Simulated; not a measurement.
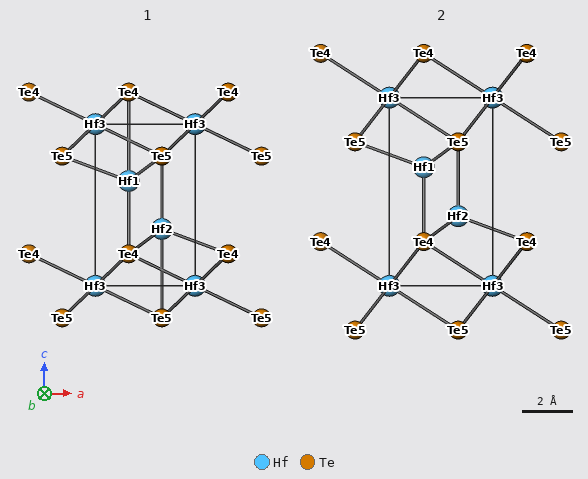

Two geometries of a crystal of Hf3Te2 (a generated structure, set up in P-3m1) (coarse preliminary run), drawn at one scale. One is the start of a relaxation, the other its converged end. A ball-and-stick model of the cell of the calculation, seen along the b axis.

Theory: DFT PBE, scalar-relativistic, plane waves, PAW. Settings: plane-wave cutoff 420 eV; k-point mesh 6 × 6 × 2; occupations gaussian; smearing width 0.1 eV; no spin polarisation; cell and atoms relaxed; force threshold 0.04 eV/Å; at most 70 steps.

### Which one is relaxed?

Structure 1 is the relaxed one. The largest moves relative to the cell, 0.24 Å, are those of Te4 and Te5. Te4 goes along −c. By element the largest moves are Te 0.24 Å, Hf 0.12 Å. Cell: a = b 4.803 → 4.643 Å (−3.3 %), c 7.593 → 6.524 Å (−14.1 %). Volume −19.7 %. Among the contacts that change: Hf1–Te4 4.594 → 3.585 Å, Hf3–Te4 3.297 → 2.976 Å, Hf1–Hf2 3.404 → 3.307 Å, Hf1–Te5 2.956 → 2.862 Å. New near contacts form, among them: Hf1–Te4 (4.59 → 3.59 Å), Hf2–Te5 (4.59 → 3.59 Å). Among the angles between lasting bonds that change: Te4–Hf3–Te5 86.5° → 77.4°, Te4–Hf3–Te4 93.5° → 102.6°. The space group stays P-3m1 (No. 164). The energy falls by 276 meV per atom in 5 accepted moves (6 points after the start). Largest force component: 0.081 eV/Å at the start, 0.015 eV/Å at the end. Pressure: −10.54 GPa at the start and −0.05 GPa at the end. The SCF was repeated once at an unchanged geometry on a basis and grid sized afresh for the cell, which shifted the energy by 0.8 meV per atom at most. Cost: 72 s on 1 thread of Arm Neoverse V1, on a shared host, peak memory 0.48 GiB.

Limits of the set-up: the k-point mesh may be coarse for a cell with partly filled bands.
